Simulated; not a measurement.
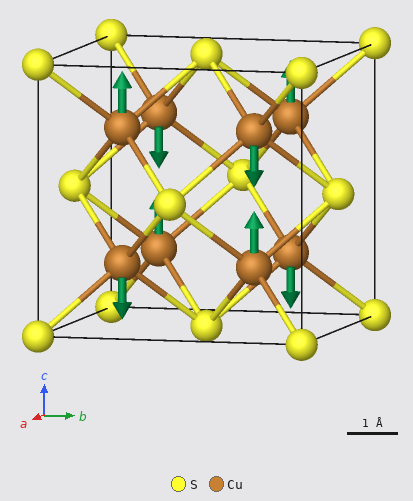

One vibrational mode of solid Cu₂S (a generated structure) at a fixed volume at the zone centre. Displacements are drawn as green arrows; their common scale and sign are arbitrary. A ball-and-stick model of the conventional cell (4 times the calculation's cell), seen slightly off an axis. Lengths and directions refer to the drawn axes.

Computed with DFT PBE, scalar-relativistic, plane waves, PAW. Set-up: plane-wave cutoff 420 eV; k-point mesh 14 × 14 × 14; occupations fermi dirac; smearing width 0.15 eV; no spin polarisation.

The frequencies depend somewhat on the k-mesh and the smearing.

### What mode is this, and where does it lie in the spectrum?

This is the T₂g mode (triply degenerate; one member of the set is drawn) at 106 cm⁻¹, the highest optical level, Raman-active by symmetry. The S atoms stay at rest; atoms of one kind move against one another, with no net shift of their sublattice.

Cost: the PBE phonon run behind this took 4.5 min on one thread of Arm Neoverse N1, with a peak memory of 0.93 GiB. The host was shared, so the time is rough. The program was a development build.
